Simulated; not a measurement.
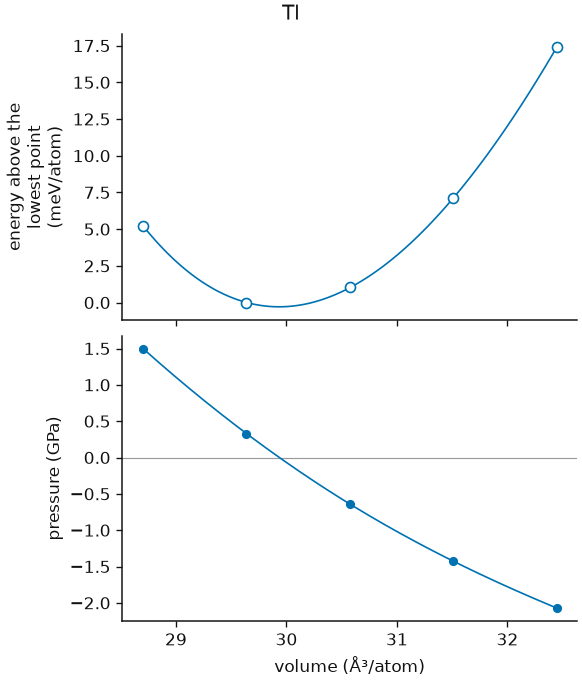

The figure shows the energy above the lowest point and pressure against volume for Tl, space group Fm-3m (No. 225) (one of a set of cubic test structures, which need not be the stable phase).

How it was computed, with a development build: equation of state of a cubic crystal from periodic Kohn-Sham density functional theory without spin, third-order Birch-Murnaghan fit to the free energies; pressure of the converged LAPW basis. Level: r2SCAN, no spin-orbit coupling.

```
                setting                   value
         structure type                     fcc
          atoms in cell                       1
     space group number                     225
       lattice centring  face-centred primitive
                 k mesh                12×12×12
      occupation method             Fermi–Dirac
       occupation width                  0.1 eV
               datasets       all-electron LAPW
      density tolerance                1e-09 eV
                  bands                      22
                nucleus                   point
search for lower states                 default
```

Q: Give the fitted equation-of-state parameters.

A: A third-order Birch–Murnaghan fit gives V0 = 29.93 Å³/atom, B0 = 31.9 GPa and B′ = 5.4.

Q: Read off the course of the pressure.

A: It falls from 1.499 GPa at volume 28.70 Å³/atom to −2.071 GPa at 32.45 Å³/atom, and changes sign near 29.96 Å³/atom.

Note: cubic model structure, not the ambient form; no spin-orbit coupling with 6p elements.
